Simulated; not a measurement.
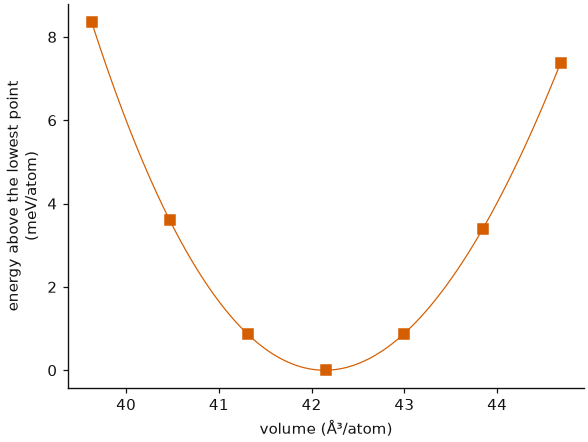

The plot gives the computed energy above the lowest point against volume.

Method: equation of state of a cubic crystal from periodic Kohn-Sham density functional theory without spin, third-order Birch-Murnaghan fit to the free energies; pressure corrected for the finite basis (development build). Level: PBE.

For which of these solids was it computed?
A. I₂O₅, Pn-3m (No. 224)
B. Zr, Fd-3m (No. 227)
C. Ca, Im-3m (No. 229)

C, Ca: energy above the lowest point from 0.000 meV/atom to 8.368 meV/atom, V0 42.14 Å³/atom, B0 16.6 GPa. The others give: I₂O₅, energy above the lowest point from 0.0 meV/atom to 19.2 meV/atom, V0 11.64 Å³/atom, B0 132 GPa; Zr, energy above the lowest point from 0.0 meV/atom to 13.3 meV/atom, V0 30.95 Å³/atom, B0 36.2 GPa.

For Ca, limits of the calculation: cubic model structure, not the ambient form.

For I₂O₅, limits of the calculation: cubic model structure, not the ambient form.

For Zr, limits of the calculation: cubic model structure, not the ambient form; no spin polarisation, a magnetic state may lie lower.
